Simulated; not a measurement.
SiO₃

The calculation's input:

```
crystal:
  lattice:
    - [-2.6208740629, 2.6208740629, 3.858601738]
    - [2.6208740629, -2.6208740629, 3.858601738]
    - [2.6208740629, 2.6208740629, -3.858601738]
  atoms:
    - { symbol: Si, position: [0.25, 0.75, 0.5] }
    - { symbol: Si, position: [0.0, 0.0, 0.0] }
    - { symbol: O, position: [0.4210345524, 0.4210345524, 0.0], spin: 0.6 }
    - { symbol: O, position: [0.5789654476, 0.5789654476, 0.0], spin: 0.6 }
    - { symbol: O, position: [0.1219290191, 0.8691990375, 0.7472700184] }
    - { symbol: O, position: [0.1219290191, 0.3746590007, 0.2527299816] }
    - { symbol: O, position: [0.1308009625, 0.8780709809, 0.2527299816] }
    - { symbol: O, position: [0.6253409993, 0.8780709809, 0.7472700184] }
basis:
  ecutwfc: 420
kpoints:
  mp_grid: { grid: [8, 8, 8] }
hamiltonian:
  xc: pbe
scf:
  occupations: { method: gaussian, width: 0.02 }
output:
  forces: true
  stress: true
  eigenvalues: true
  populations: true
  write_density: true
  write_potential: true
  elf: true
  volumetric_format: npy
magnetization:
  spin_polarized: true
relax:
  adjacent_minimum: "off"
  f_tol: 0.01
  max_steps: 80
  cell: { stress_tol: 0.05 }
```

Run with:

```sh
dft run input.yaml --threads 1 --pin off --max-ram 2560MiB --backend cpu --events-out ev --progress --plain --runs-dir out
```

Below, planes, directions and counts refer to the conventional cell (a = 5.24 Å, b = 5.24 Å, c = 7.74 Å, α = 90.00°, β = 90.00°, γ = 90.00°).

The fields are those of the run's last geometry, not of the input's.

Space group I-4m2; a generated structure, not necessarily the stable one; spin-polarised.

These are results of DFT PBE, scalar-relativistic, plane waves, PAW, not measurements.

> What will maps of the valence pseudo-density, electron localisation function and spin density show?

O–O (1.21 Å): ρ is about 3.6 e/Å³ halfway; the ELF peaks at about 0.80 between the atoms (inside overlapping PAW spheres, so only a guide), as expected for localised, covalent bonding.
Si–O (1.63 Å): the density is about 1.2 e/Å³ at the midpoint; the ELF peaks at about 0.85 between the atoms (a shared but strongly polarised pair).
The largest spin moments sit on O: +0.5 μB (×4) in one cell of 16 atoms: parallel main moments (a ferromagnetic arrangement) in this solution. The cell of the calculation (8 atoms) carries 2.0 μB of net spin moment.

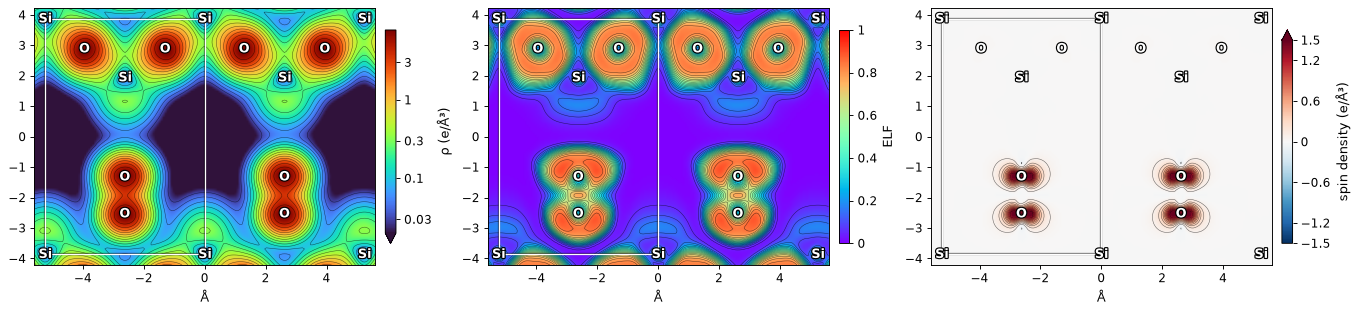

Computed valence pseudo-density, electron localisation function and spin density on the (010) plane of the conventional cell, in this order. 

The density is the valence pseudo-density of a PAW calculation; it isn't the true density close to the nuclei.

Run time: the PBE cell relaxation behind this (8 atoms in its input) took 74 s on one thread of AMD EPYC 9R45 (Zen 5), with a peak memory of 0.59 GiB. The host was shared, and the program was a development build.
